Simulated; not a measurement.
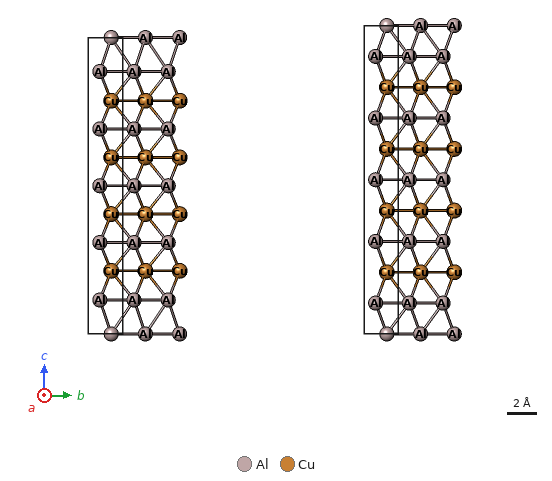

Two geometries of crystalline Al₃Cu₂ (a generated structure, set up in P-6m2) (coarse preliminary run), drawn at one scale. One is the start of a relaxation, the other its converged end. Style: ball-and-stick. Shown: the cell of the calculation, repeated 1 × 3 × 1 with one cell outlined, along the a axis.

The calculation used DFT PBE, scalar-relativistic, plane waves, PAW. Set-up: plane-wave cutoff 420 eV; k-point mesh 6 × 6 × 1; occupations gaussian; smearing width 0.1 eV; no spin polarisation; cell and atoms relaxed; force threshold 0.04 eV/Å; at most 70 steps.

Q: Which geometry has the lower energy?

A: The left one is the relaxed one. Over 3 accepted moves (5 points after the start) the energy falls by 0.482 eV per cell of the calculation. The largest force component goes from 0.85 to 0.027 eV/Å. The pressure goes from −1.38 to −0.06 GPa. The line search rejected the trial step at point 3 of the run, counted from 0. At 1 point the geometry stayed and the basis and grid were re-selected for the new cell (energy shift of less than 0.05 meV per cell of the calculation at most each time). The largest moves relative to the cell, 0.31 Å, are those of Al atoms. Largest moves by element: Al 0.31 Å, Cu 0.27 Å. The volume changes by −0.9 %, with a = b 2.763 → 2.806 Å (+1.5 %), c 21.901 → 21.048 Å (−3.9 %). Among the contacts that change: Al–Al 2.710 → 2.904 Å, Al–Cu 2.710 → 2.584 Å, Al–Cu 2.710 → 2.630 Å, Cu–Cu 2.763 → 2.806 Å. The space group stays P-6m2 (No. 187). The run took 44 s on 1 thread of Arm Neoverse V2, on a shared host, peak memory 0.37 GiB.

Limits of the set-up: the k-point mesh may be coarse for a cell with partly filled bands.
